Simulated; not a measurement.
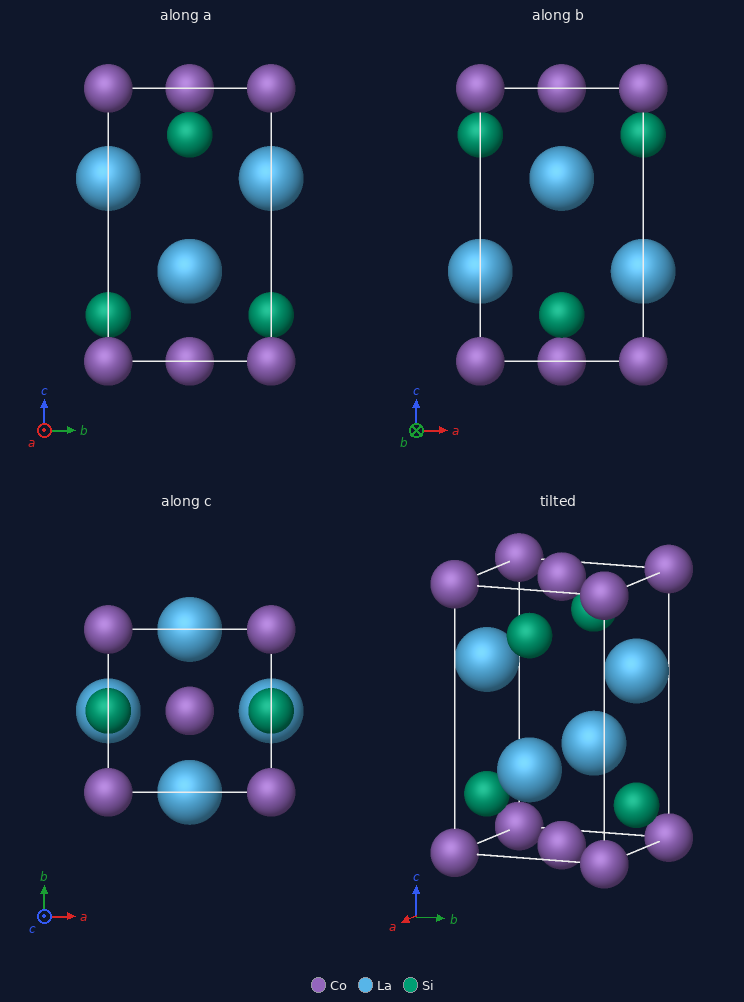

The figure gives a spheres-only picture of the atoms, viewed along the a axis, along the b axis, along the c axis and slightly off an axis. The frame is the conventional unit cell; atoms at its boundary are shown with their periodic copies.

Lattice parameters: a = 4.1404 Å, b = 4.1404 Å, c = 6.9382 Å, α = 90.000°, β = 90.000°, γ = 90.000°.

Question: Convert the drawing into a CIF with its space group and independent sites, with free fractional coordinates to two decimals.

Answer:
```cif
data_structure
_symmetry_space_group_name_H-M 'P 4/n m m :1'
_symmetry_Int_Tables_number 129
_cell_length_a 4.1404
_cell_length_b 4.1404
_cell_length_c 6.9382
_cell_angle_alpha 90.000
_cell_angle_beta 90.000
_cell_angle_gamma 90.000
_cell_volume 118.94
loop_
_atom_site_label
_atom_site_type_symbol
_atom_site_symmetry_multiplicity
_atom_site_Wyckoff_symbol
_atom_site_fract_x
_atom_site_fract_y
_atom_site_fract_z
_atom_site_occupancy
Co1 Co 2 a 0.00 0.00 0.00 1
La1 La 2 c 0.00 0.50 0.33 1
Si1 Si 2 c 0.00 0.50 0.83 1
```

Where the cell comes from: a generated cell, made by putting these elements into a known structure type (the compound may or may not exist in this form). No relaxation was applied. It was run through an electronic-structure code as a DFT input.

At this level of theory the cell isn't at rest (stretched, at -5 GPa and force components up to 0.8 eV/Å), so its distances can differ from those at equilibrium, the more so the softer the solid.

Run time: the run behind this (6 atoms in its input) took 97 s (wall time) on 2 threads (processor not recorded). The program was a development build.
